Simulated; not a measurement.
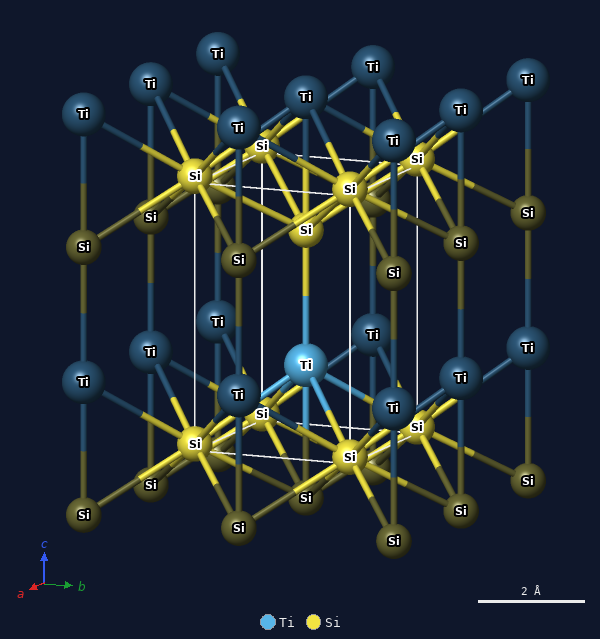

Ball-and-stick model, viewed slightly off an axis. Thin lines show the conventional unit cell, with boundary atoms drawn in all their periodic places. Periodic images bonded to atoms of the box are shown as well, in fainter colours. Cell: a = 3.20 Å, b = 3.20 Å, c = 5.17 Å, α = 90.00°, β = 90.00°, γ = 90.00°.

Provenance: a random cell made by a generator, so it need not be a real form of the compound. Earlier steps of the study, as a rule a relaxation of our own, may have changed the cell and positions, so they can lie some per cent off the listed ones. A calculation with the program used it as input.

### In words:

Its composition is TiSi₂. The lattice is primitive tetragonal and the space group P4mm (No. 99). One cell contains 1 Ti, 2 Si, 3 atoms in all. Coordination numbers from the bonds drawn: Ti 6 and Si 6 to 8 (mean 7.0). Some metal-metal contacts may not be counted.

Run with DFT PBE, scalar-relativistic, plane waves, PAW and these settings: an energy cutoff of 420 eV, Brillouin-zone sampling on a 14×14×10 mesh, Gaussian smearing of 0.1 eV, no spin polarisation.

### Is the electronic structure metallic or gapped?

No gap: in this calculation bands cross the Fermi level.

### State the Bader charges by element.

Ti +1.07 e; Si -0.69 to -0.38 e.

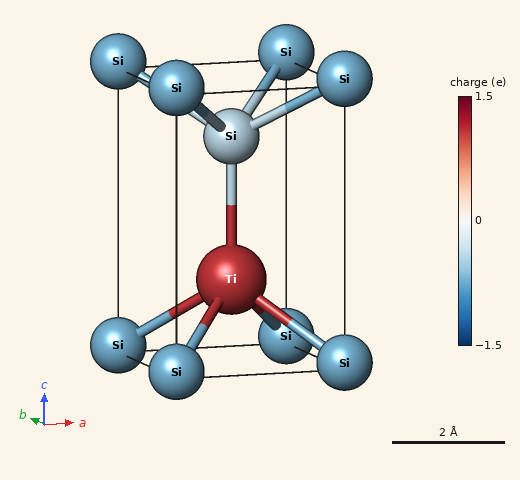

The atoms coloured by those charges. The run's cell of 3 atoms is drawn.

### Has the structure come to rest?

Yes. All forces vanish to within 0.01 eV/Å. The pressure is 0.0 GPa, close to zero.

Run time: a run of the PBE single point behind this (3 atoms in its input) took 63 s on one thread of Arm Neoverse V2, with a peak memory of 0.47 GiB. The command was `dft run input.yaml --threads 1 --pin off --max-ram 2560MiB --backend cpu --events-out ev --progress --plain --runs-dir out`. The host was shared, and the program was a development build.
